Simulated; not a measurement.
System: P.

Calculation: a formula put on the sites of a structure type, uncorrected energy per atom over the elements' standard states (H N O F Cl as gases), plane-wave PAW DFT, cell and atoms relaxed at 0 K and 0 GPa, spin start parallel or as listed, metals to 4 meV/atom. Level: r2SCAN, no spin polarisation.

- wave cutoff: 500 eV

The names give the starting types; a cell can relax into another structure.

Describe the result: the energy above the element's standard state of each starting structure type. The cases: dhcp; black phosphorus type; iodine type.

The lowest is black phosphorus type; the next, dhcp, is 0.393 eV/atom higher.

```tsv
starting structure type	energy above the element's standard state (eV/atom)	volume per atom (Å³)	final space group number
dhcp	0.393	15.00	194
black phosphorus type	0.000	20.70	64
iodine type	0.451	27.69	67
```

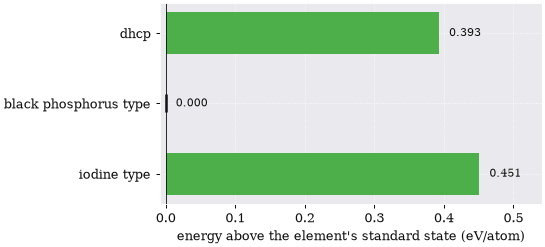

Keep in mind: a crossing between the sampled k points may be missed; weakly bound, no dispersion correction.

Cost: 3 timed runs behind this (r2SCAN cell relaxation; inputs of 2 to 4 atoms) needed 45 s to 2.9 min of wall time each, on one thread (processor not recorded). The program was a development build.
